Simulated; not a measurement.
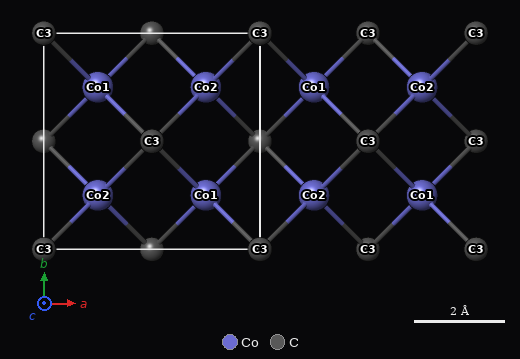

Crystalline Co$_{2}$C (built on the fluorite_225 type) (coarse preliminary run), before the relaxation. The picture is a ball-and-stick view of the conventional cell (4 times the calculation's cell), repeated 2 × 1 × 1 with one cell outlined, seen along the c axis. Lengths and directions refer to the drawn axes.

Case: fluorite type (Fm-3m, No. 225).

Method: DFT r2SCAN, scalar-relativistic, plane waves, PAW.

Input
```yaml
crystal:
  lattice:
    - [0.0, 2.4066823208, 2.4066823208]
    - [2.4066823208, 0.0, 2.4066823208]
    - [2.4066823208, 2.4066823208, 0.0]
  atoms:
    - { symbol: Co, position: [0.25, 0.25, 0.25], spin: 0.74 }
    - { symbol: Co, position: [0.75, 0.75, 0.75], spin: 0.74 }
    - { symbol: C, position: [0.0, 0.0, 0.0] }
basis:
  ecutwfc: 500
kpoints:
  mp_grid: { grid: [6, 6, 6] }
hamiltonian:
  xc: r2scan
scf:
  occupations: { method: gaussian, width: 0.1 }
  lower_state_search: "off"
output:
  forces: true
  stress: true
  eigenvalues: true
  populations: true
magnetization:
  spin_polarized: true
relax:
  adjacent_minimum: "off"
  f_tol: 0.04
  max_steps: 70
  cell: { stress_tol: 0.4 }
```

Run as
```bash
dft run input.yaml --threads 1 --pin off --max-ram 2560MiB --backend cpu --events-out ev --progress --plain --runs-dir out
```

**Where does the relaxation end?**

Over 3 accepted moves (4 points after the start) the energy falls by 42.2 meV per atom. All forces vanish by symmetry, so only the cell relaxes. The pressure goes from −17.66 to 0.25 GPa. The SCF was repeated once at an unchanged geometry on a basis and grid sized afresh for the cell, which shifted the energy by 0.6 meV per atom at most. The atoms keep their places relative to the cell (all moves are under 0.005 Å). The drawn cell changes as follows: a = b = c 4.813 → 4.700 Å (−2.4 %); the volume changes by −6.9 %. Among the contacts that change: Co1–Co2 2.407 → 2.350 Å, Co1–C3 2.084 → 2.035 Å. The space group stays Fm-3m (No. 225). The run may lie on a higher electronic state than the lowest, so the end point isn't shown to be the ground-state structure.

History of the run:

| step | E − E(0), meV/atom | pressure, GPa | volume, Å³/atom | note |
| --- | --- | --- | --- | --- |
| 0 | 0.00 | -17.66 | 9.293 |  |
| 1 | -30.72 | -10.95 | 8.990 |  |
| 2 | -41.07 | 4.73 | 8.535 |  |
| 3 | -42.75 | 0.31 | 8.651 |  |
| 4 | -42.18 | 0.25 | 8.651 | same geometry, new basis |

The structure at the end:

```
CELL_PARAMETERS angstrom
0.00000 2.34990 2.34990
2.34990 0.00000 2.34990
2.34990 2.34990 0.00000
ATOMIC_POSITIONS crystal
Co 0.25000 0.25000 0.25000
Co 0.75000 0.75000 0.75000
C 0.00000 0.00000 0.00000
```

The end point in the same view:

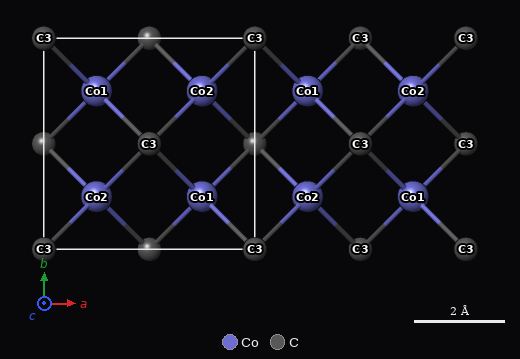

Run time: the r2SCAN cell relaxation behind this (3 atoms in its input) took 79 s of wall time on one thread of Intel Xeon Platinum 8259CL (Skylake/Cascade Lake), with a peak memory of 0.46 GiB. The host was shared, and the program was a development build.
